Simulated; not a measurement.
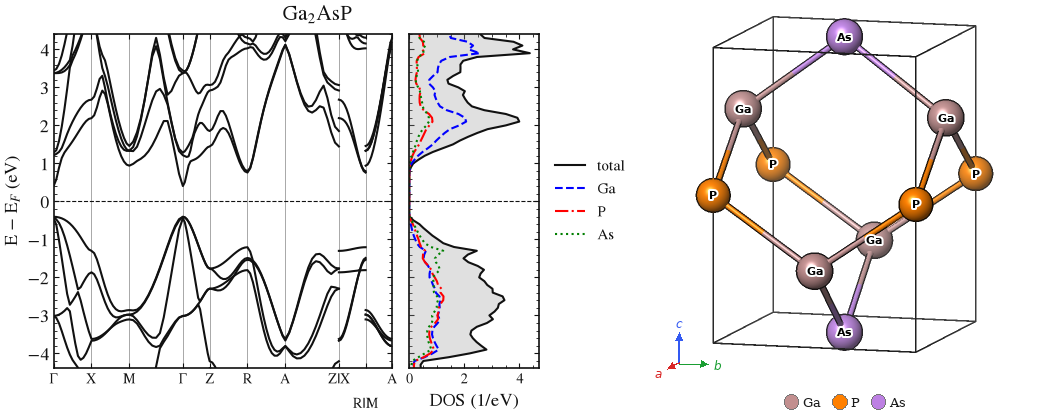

Write a caption that states what the plot shows.

Band structure and density of states of Ga₂AsP, space group P-4m2 (No. 115), 4 atoms in the cell, beside the structure. DFT PBE, scalar-relativistic, plane waves, PAW, no spin polarisation, 8×8×6 k mesh, Gaussian smearing of 0.02 eV. Energies are counted from the Fermi level. The partial curves are projected on Löwdin-orthogonalised atomic shells.

The material is gapped. The gap along this path is 0.81 eV and direct: both edges lie at Γ. Two bands meet at the valence-band top at Γ: it is doubly degenerate (spin aside). The next level lies only 0.04 eV lower. The top valence band spans 3.2 eV and the lowest conduction band 3.7 eV. The direct gaps are 0.81 eV at Γ, 7.74 eV at A and 3.49 eV at X.

The structure is an invented one, so it need not be a known or stable phase.

Timing: the PBE single point behind this (4 atoms in its input) took 3.2 min of wall time on one thread of AMD EPYC 7R43 (Zen 3), with a peak memory of 0.57 GiB. The host was shared, and the program was a development build.
